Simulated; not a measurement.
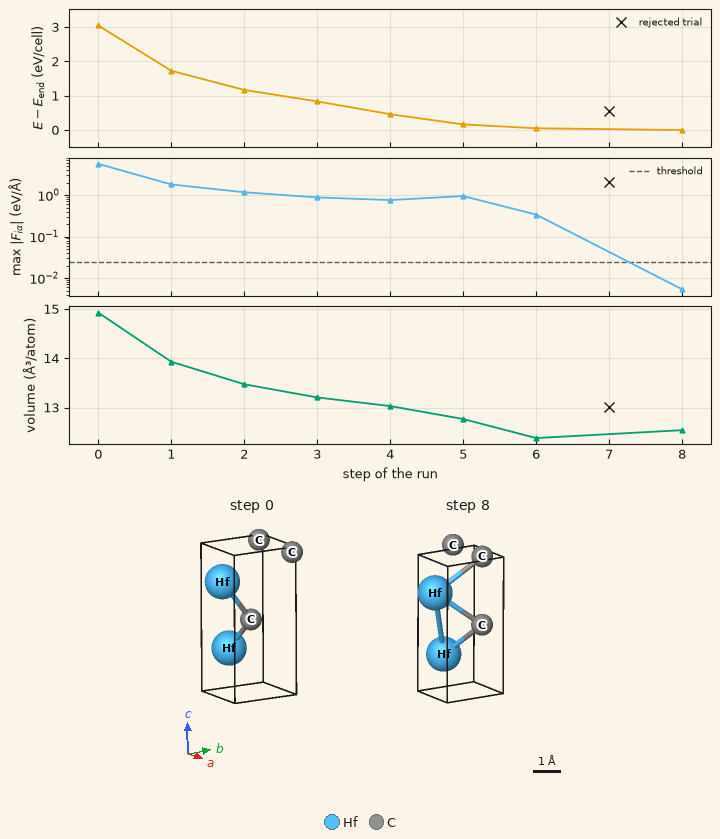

First and last geometry of a relaxation of solid HfC (a generated structure, set up in P1) (coarse preliminary run), with the history of the run. The picture is a ball-and-stick view of the cell of the calculation, reduced to other axes, seen slightly off an axis. Lengths and directions refer to the drawn axes.

Computed with DFT PBE, scalar-relativistic, plane waves, PAW. (plane-wave cutoff 420 eV; k-point mesh 8 × 8 × 4; occupations gaussian; smearing width 0.2 eV; no spin polarisation; cell and atoms relaxed; force threshold 0.025 eV/Å; at most 60 steps)

> Read the history and describe the run.

The run was cut off at its time limit before the relaxation converged, so the last structure is only a point on the way. Over 7 accepted moves (8 points after the start) the energy falls by 3.047 eV per cell of the calculation. The largest force component goes from 5.7 to 0.0054 eV/Å. The pressure goes from 4.21 to 0.58 GPa. The line search rejected the trial step at point 7 of the run, counted from 0. The largest moves relative to the cell, 0.78 Å, are those of C atoms. Largest moves by element: C 0.78 Å, Hf 0.28 Å. The volume changes by −16.0 %, with a 3.350 → 3.315 Å (−1.1 %), b 3.425 → 3.315 Å (−3.2 %), c 5.713 → 5.270 Å (−7.8 %), α 90.3° → 90.0°, β 90.8° → 90.0°, γ 114.4° → 120.0°. Among the contacts that change: C–Hf 3.508 → 2.324 Å, C–Hf 3.415 → 2.324 Å, C–Hf 3.153 → 2.324 Å, C–Hf 2.919 → 2.323 Å. New near contacts form: C–Hf (2.92 → 2.32 Å), C–Hf (3.15 → 2.32 Å), C–Hf (3.41 → 2.32 Å), C–Hf (3.51 → 2.32 Å). Among the angles between lasting bonds that change: Hf–C–Hf 136.9° → 180.0°, Hf–C–Hf 124.6° → 89.0°, Hf–C–Hf 118.7° → 89.0°. The space group (tolerance 0.01 Å) goes from P1 (No. 1) to P6_3/mmc (No. 194). Cost: 5.7 min on 1 thread of Arm Neoverse V1 (shared host), peak memory 0.47 GiB.

| step | E − E(0), meV/atom | largest force component, eV/Å | pressure, GPa | volume, Å³/atom | note |
| --- | --- | --- | --- | --- | --- |
| 0 | 0.00 | 5.6501 | 4.21 | 14.928 |  |
| 1 | -329.72 | 1.7976 | 4.73 | 13.931 |  |
| 2 | -469.55 | 1.1668 | 2.86 | 13.473 |  |
| 3 | -553.10 | 0.8763 | 1.44 | 13.205 |  |
| 4 | -646.32 | 0.7550 | -1.78 | 13.029 |  |
| 5 | -720.59 | 0.9441 | -1.47 | 12.767 |  |
| 6 | -748.94 | 0.3383 | 3.59 | 12.380 |  |
| 7 | -621.27 | 2.0975 | -1.51 | 13.011 | rejected |
| 8 | -761.77 | 0.0054 | 0.58 | 12.540 |  |
